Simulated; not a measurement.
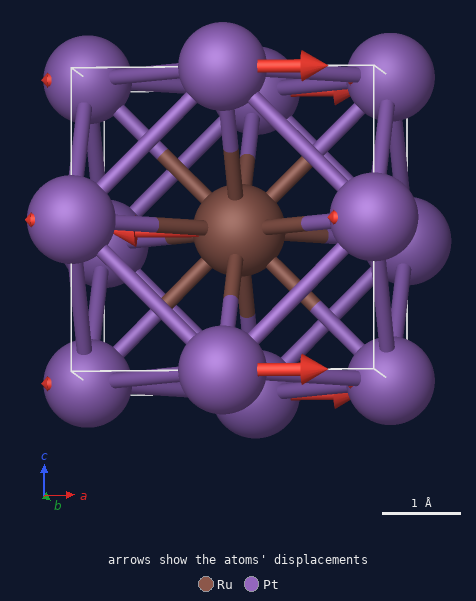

Normal modes of a crystal of RuPt3 (a generated structure), space group Pm-3m (No. 221), at the zone centre. The optical levels lie at 119 (×3), 147 (×3), 185 (×3) cm⁻¹. One mode is drawn. Displacements are drawn as red arrows; their common scale and sign are arbitrary. A ball-and-stick model of the cell of the calculation, seen from a free direction.

The calculation used DFT PBE, scalar-relativistic, plane waves, PAW. Settings: plane-wave cutoff 420 eV; k-point mesh 12 × 12 × 12; occupations fermi dirac; smearing width 0.15 eV; no spin polarisation.

The frequencies depend somewhat on the k-mesh and the smearing.

Q: To which level does it belong?

A: The level at 147 cm⁻¹. This is the T₁u mode (triply degenerate; one member of the set is drawn), optical level 2 of 3, counted from below, infrared-active by symmetry. All motion is along a; the kinetic energy is shared as Pt 54 %, Ru 46 %. In this calculation the crystal has no gap, so free carriers would screen its infrared response.

Time and hardware: the PBE phonon run behind this took 27 min (wall time) on one thread of Intel Xeon 6975P-C (Granite Rapids), with a peak memory of 1.7 GiB. The host was shared, so the time is rough. The program was a development build.
